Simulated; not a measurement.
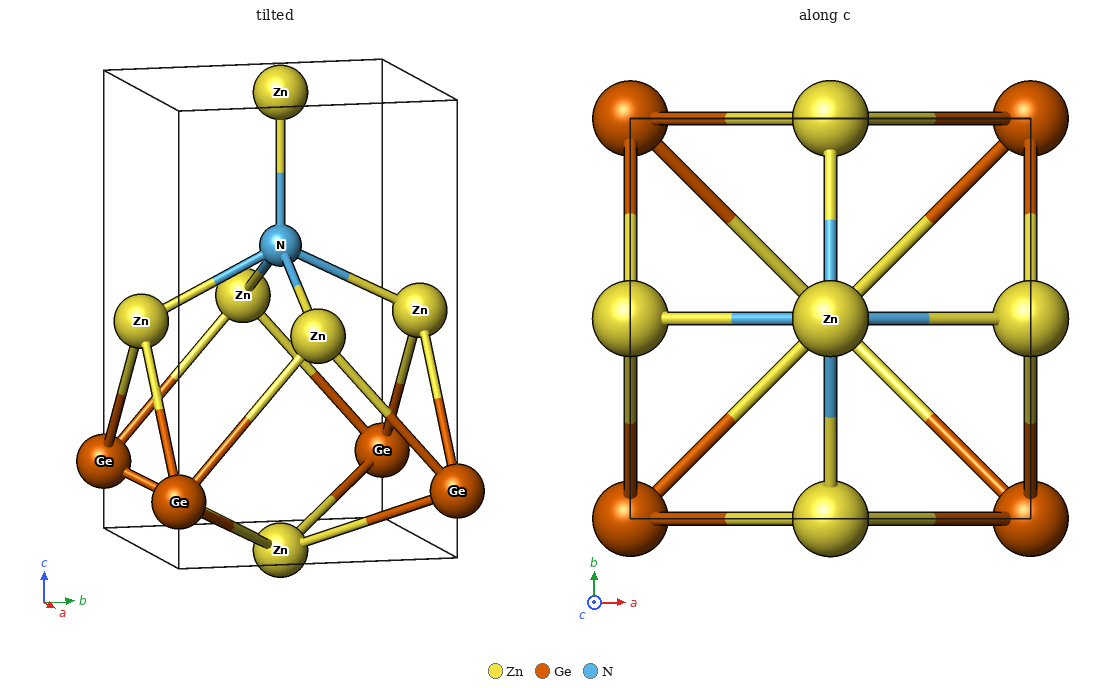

This ball-and-stick model is shown slightly off an axis and along the c axis. The edges of the conventional unit cell are marked. Cell: a = 3.68 Å, b = 3.68 Å, c = 5.90 Å, α = 90.00°, β = 90.00°, γ = 90.00°.

The structure comes from a structure type filled with these elements by a generator (whether the compound takes this form wasn't checked). Earlier steps of the study may have refined or changed the cell and positions. The program was used for an electronic-structure calculation on it.

**Describe the crystal.**

The compound is Zn3GeN. The structure has P4mm (No. 99) symmetry and a primitive tetragonal lattice. The cell holds 5 atoms (3 Zn, 1 Ge, 1 N), Z = 1. The coordination shell of Ge holds eight Zn at about 2.8 Å. The neighbours of N are five Zn at about 2.0 to 2.1 Å. Some metal-metal contacts may not be counted. The bonds build a three-dimensional framework.

Electronic-structure method: unnamed code, DFT PBE, scalar-relativistic, plane waves, PAW. Parameters: a 420 eV plane-wave basis, k-point mesh 10×10×6, Gaussian smearing of 0.1 eV, no spin polarisation.

**What does the calculation say: metal or gapped?**

No gap: in this calculation bands cross the Fermi level.

**How are the electrons shared out in a Bader analysis?**

Zn +0.54 to +0.64 e; Ge -0.46 e; N -1.36 e.

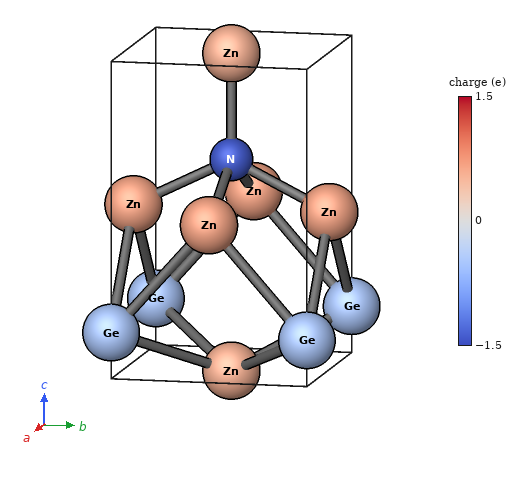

The atoms coloured by those charges. The run's cell of 5 atoms is drawn.

**Is this the optimised geometry for these settings?**

Yes. The largest force is 0.01 eV/Å. The pressure is 0.0 GPa, close to zero.

Cost: the PBE single point behind this (5 atoms in its input) took 1.8 min of wall time on one thread of Intel Xeon at 2.7 GHz, with a peak memory of 0.59 GiB. The command was `dft run input.yaml --threads 1 --pin off --max-ram 2560MiB --backend cpu --events-out ev --progress --plain --runs-dir out`. The host was shared, and the program was a development build.
